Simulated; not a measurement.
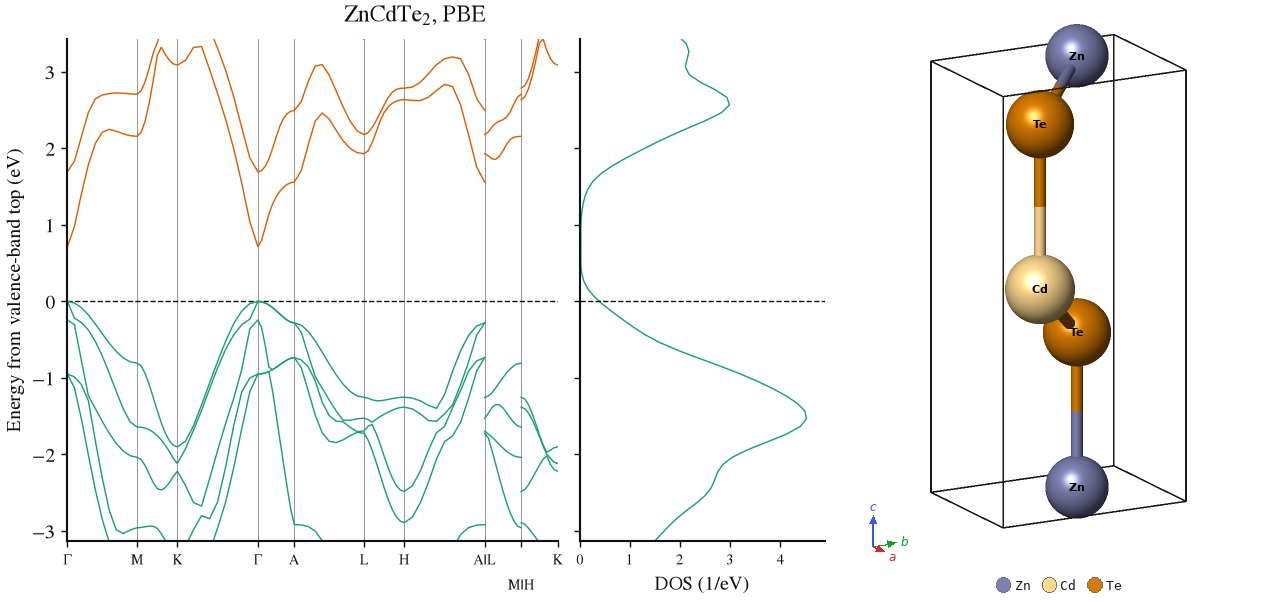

Band structure and density of states, beside the structure. Energies are counted from the top of the valence band. The DOS curve is built from the levels of the k mesh with Gaussians 0.55 eV wide, which also blur the band edges; ripples of that width can come from the mesh.

System: ZnCdTe2 (ordered alloy on wurtzite lattice), space group P3m1 (No. 156), 4 atoms in the cell, relaxed with r2SCAN; a = 4.461 Å, c = 7.392 Å (hexagonal axes).

PBE, built-in PAW set, no spin polarisation, no spin-orbit coupling, 6×6×4 k mesh, 420 eV cutoff.

**Metal, semiconductor or insulator, and what is the gap?**

The material is gapped. The gap along this path is 0.72 eV and direct: both edges lie at Γ.

**How many bands meet at the valence-band top?**

Two bands meet at the valence-band top at Γ: it is doubly degenerate (spin aside).

**What are the direct gaps at L, K and M?**

The direct gaps are 3.18 eV at L, 4.99 eV at K and 2.96 eV at M.

Spin-orbit coupling is left out, which matters for Te. LDA, GGA and most meta-GGA functionals understate gaps. The cell was built by a generator and needn't be a form met in nature.

The PBE band structure behind this (4 atoms in its input) needed 17 s on 2 threads of Arm Neoverse V1. Command: `dft run input.yaml --threads 2 --pin off --max-ram 2211MiB --backend cpu --events-out ev --progress --plain --runs-dir out`. The host was shared with other jobs. The program was a development build.
